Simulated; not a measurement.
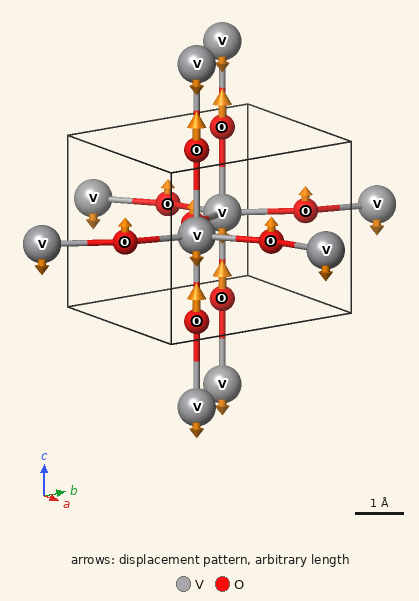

Normal modes of solid V2O5 (a generated structure), space group P-62m (No. 189), at the zone centre. The optical levels lie at 552i, 406i, 237i (×2), 175, 269 (×2), 331 (×2), 337 (×3), 506, 523 (×2), 565 (×2), 891 cm⁻¹. One mode is drawn. Displacements are drawn as orange arrows; their common scale and sign are arbitrary. The picture is a ball-and-stick view of the cell of the calculation, seen slightly off an axis.

All numbers below come from DFT PBE, scalar-relativistic, plane waves, PAW. Set-up: plane-wave cutoff 420 eV; k-point mesh 6 × 6 × 10; occupations gaussian; smearing width 0.01 eV; no spin polarisation.

Frequencies are those without the non-analytic (LO–TO) term.

### To which level does it belong?

The level at 552i cm⁻¹. This is the A₂″ mode, the lowest optical level, infrared-active by symmetry. The O (2c) and O (3g) sublattices move against the V sublattice, along c; it stretches the O–V bonds (1.83 Å); the kinetic energy is shared as O 59 %, V 41 %. The frequency is imaginary, so the structure is unstable against this distortion. Freezing in the drawn pattern lowers the space group from P-62m to P31m (No. 157).

Timing: the PBE phonon run behind this took 10 min of wall time on one thread of Arm Neoverse V1, with a peak memory of 1.4 GiB. Command: `dft run input.yaml --threads 1 --pin off --max-ram 2560MiB --backend cpu --events-out ev --progress --plain --runs-dir out`. The host was shared, so the time is rough. The program was a development build.
